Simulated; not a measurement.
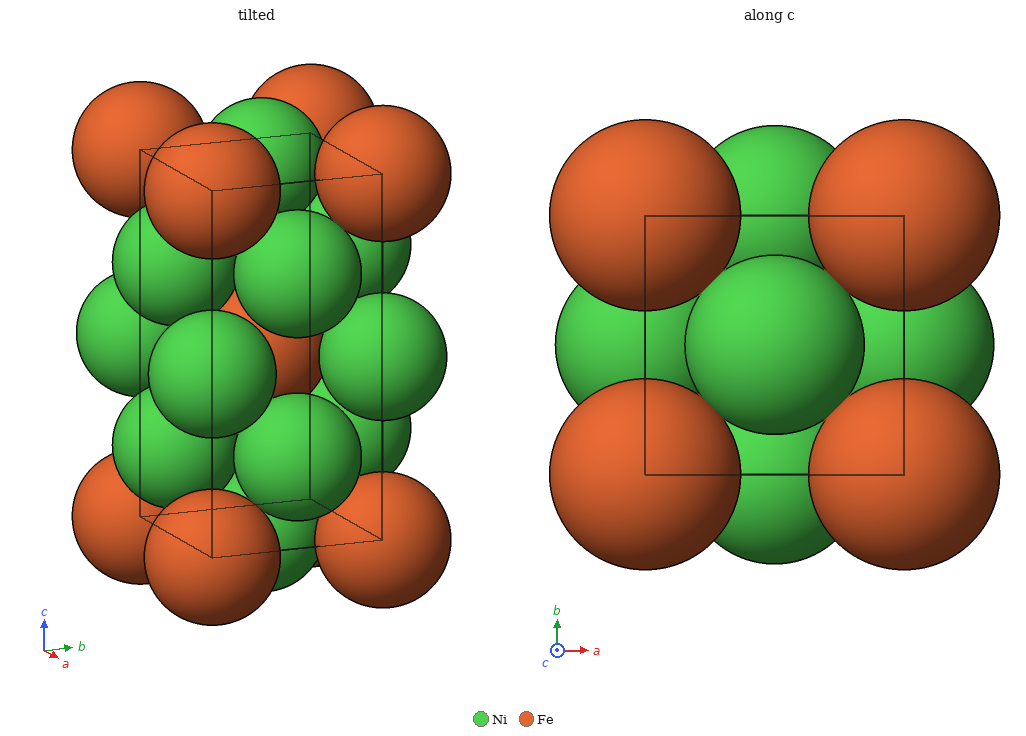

The image is a space-filling drawing of a crystal, viewed slightly off an axis and along the c axis. The wireframe shows the conventional unit cell. Cell: a = 3.55 Å, b = 3.55 Å, c = 7.25 Å, α = 90.00°, β = 90.00°, γ = 90.00°.

Shown is a generated cell, made by putting these elements into a known structure type (the compound may or may not exist in this form), as it stood before any relaxation. A calculation with the program used it as input.

> What structure is drawn here?

The structure is one of FeNi$_{3}$. The structure has I4/mmm (No. 139) symmetry and a body-centred tetragonal lattice. Content of the cell: 2 Fe, 6 Ni (Z = 2). The Ni atoms are each bonded to eight Ni and four Fe in a cuboctahedral arrangement (about 2.5 Å to Ni, 2.5 Å to Fe). Around each Fe lie twelve Ni in a cuboctahedral arrangement at about 2.5 Å.

Results below were computed with an electronic-structure code, DFT, PAW plane waves, r2SCAN, spin-orbit; the settings were a basis cut at 500 eV, k-points about 0.33 Å⁻¹ apart, Fermi-Dirac smearing of 0.072 eV, spinor wavefunctions.

> Which atoms carry magnetic moments in this run, and how do they order?

The state reached is ferromagnetic. Sizes: Fe 3.0 μB and Ni 0.7 to 0.8 μB; net moment 5.2 μB in the run's cell of 4 atoms.

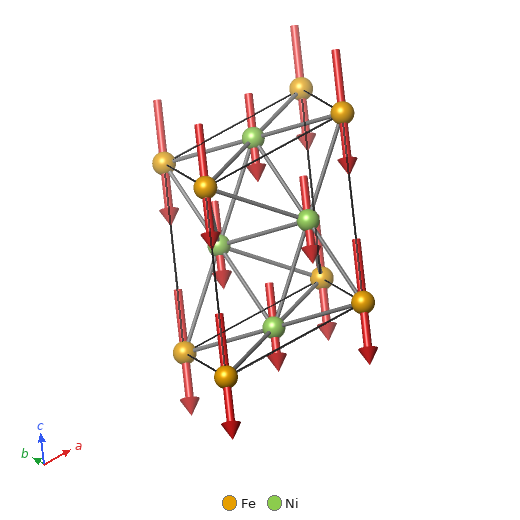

Site moments above 0.25 μB as arrows, small induced ones on non-metal atoms left out (red along the largest or up, blue against, purple across). The run's cell of 4 atoms is drawn, so axes and origin can differ from the first picture.

> What does the calculation say: metal or gapped?

No gap: in this calculation bands cross the Fermi level.

> What does a Bader analysis give?

Fe +0.49 e; Ni -0.16 e.

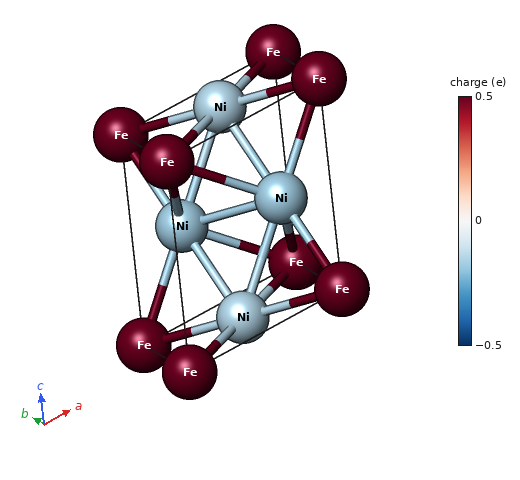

The atoms coloured by those charges. The run's cell of 4 atoms is drawn, so axes and origin can differ from the first picture.

> Are forces and stress small enough to call this relaxed?

No. All forces vanish to within 0.01 eV/Å. The pressure is -9.8 GPa, so the cell would contract.

The run behind this (4 atoms in its input) took 3.7 min of wall time on 2 threads (processor not recorded). The program was a development build.
